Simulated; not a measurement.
# Geometry relaxation, with input and output: Ta

- system: Ta (I4₁/amd, 2 atoms in the cell)
- method: DFT, PBE, all-electron LAPW, scalar-relativistic

It belongs to a series of runs on one base structure; here: beta_tin relaxed under pressure, LAPW.

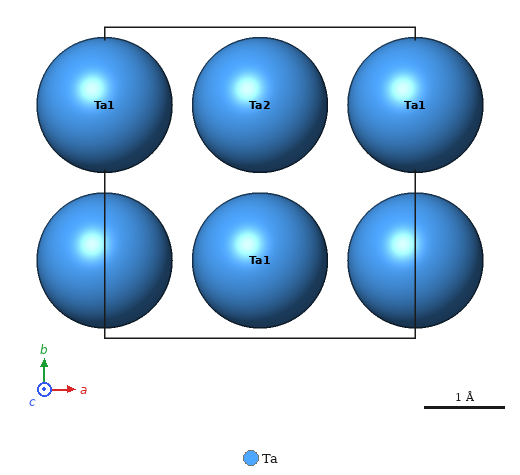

Fig. 1: The structure as given in the input (spheres-only view of the cell 2 times as large as that of the calculation, set on its symmetry axes, along the c axis; atoms are numbered from 1 in the order of the input).

### Input file
```yaml
crystal:
  lattice:
    - [-1.9605553604, 1.9605553604, 1.0641175507]
    - [1.9605553604, -1.9605553604, 1.0641175507]
    - [1.9605553604, 1.9605553604, -1.0641175507]
  atoms:
    - { symbol: Ta, position: [-0.375, -0.125, -0.25] }
    - { symbol: Ta, position: [0.375, 0.125, 0.25] }
kpoints:
  mp_grid: { grid: [20, 20, 20] }
scf:
  occupations: { method: fermi_dirac, width: 0.05 }
hamiltonian:
  xc: pbe
  pseudopotentials: { kind: all_electron, lapw: { basis_error: 0.0005 } }
output:
  forces: true
  stress: true
  eigenvalues: true
relax:
  f_tol: 0.005
  max_steps: 12
  cell: { p_target: 810.0, stress_tol: 0.405 }
```

Launch command:
```bash
dft run input.yaml --threads 1 --pin off --max-ram 3584MiB --backend cpu --events-out ev --progress --plain --runs-dir out
```

### The program's output
```
The last accepted step is kept in [file] (removed where the run ends without a failure and the disk answers)
LAPW: plane waves up to 13.813 Å⁻¹, error target 5.0e-4 eV per atom; small_component_spin mean_spin; Ta in spheres of 0.985 Å, 45 of its electrons in bands, Dirac shells [] (how accurate: hamiltonian.pseudopotentials.lapw.basis_error, Limitations)
Engine: dft, x86_64-unknown-linux-gnu
Pseudopotentials: kind: all_electron
Pseudopotential: Ta, LAPW, valence charge 45, lapw/all_electron/scalar/gaussian/Ta, Koelling and Harmon's equation, gaussian nucleus
Functional definition: PBE
  parameter kappa = 0.804
  parameter beta = 0.06672455060314922
  exchange = pbe_x(kappa = kappa, mu = beta*pi^2/3)
  correlation = pbe_c(beta = beta)
Error: memory limit exceeded: the `scf loop` phase needs 3.51 GiB against the run's memory maximum of 3.50 GiB; largest carriers: full-potential basis 1.31 GiB, full-potential states 1.14 GiB, wavefunctions 0.63 GiB, unmodelled-tail allowance 0.28 GiB, density mixer 0.04 GiB; a smaller basis.ecutwfc or, where none is typed, a larger hamiltonian.pseudopotentials.lapw.basis_error lowers the `full-potential` rows, and so do fewer k-points and bands; wavefunction blocks cannot be spilled: the run varies the cell
with nothing else changed it takes a maximum of at least 3.51 GiB, with nothing to spare, and 3.86 GiB leaves up to a tenth: --max-ram 3.86GiB where that set the maximum, else more of the term that did, and with no share typed, where 3.86 GiB is over 0.88 of the host's memory or its container's limit, a share of 0.88 or more that holds the maximum too (--max-ram-frac F), where one does; The budget is ten elevenths of this run's memory maximum, which was set by `override`, `--max-ram`. Only more of that lifts it, as far as the next of its terms, where there is one: `probe`, the memory found free on the host or within its container's limit (plus what this process already holds); `hard-limit-fraction`, `--max-ram-frac`'s share of the host's memory or its container's limit, at most the whole. Or run on fewer --threads (every phase holds memory for each worker), or reduce the deck (k-points, bands, cutoff, basis.xc_grid; a resume cannot: its deck is fixed); --dry-run prints the memory plan (there is none under scf.eigensolver.kind: dense, nor of a phonons: deck that is refused for the q-mesh of its integrals; under relax.cell it leaves out what runs after the relaxation; the manual's page Python interface lists what else it leaves out, under The engine at run.memory_plan())
```

### What the run reported

| quantity | value |
| --- | --- |
| outcome | refused by the program |
| space group (tolerance 0.01 Å) | I4₁/amd (141) |
| hardware | 1 thread of Intel Xeon (Granite Rapids), 64 GiB of memory available, shared host |

### What went wrong

The program refused the input: “memory limit exceeded: the `scf loop` phase needs 3.51 GiB against the run's memory maximum of 3.50 GiB; largest carriers: full-potential basis 1.31 GiB, full-potential states 1.14 GiB, wavefunctions 0.63 GiB, unmodelled-tail allowance 0.28 GiB, density mixer 0.04 GiB …”

The run behind this (2 atoms in its input) lasted 1.8 s of wall time on one thread of Intel Xeon 6975P-C (Granite Rapids). The machine was shared with other jobs. The program was a development build.
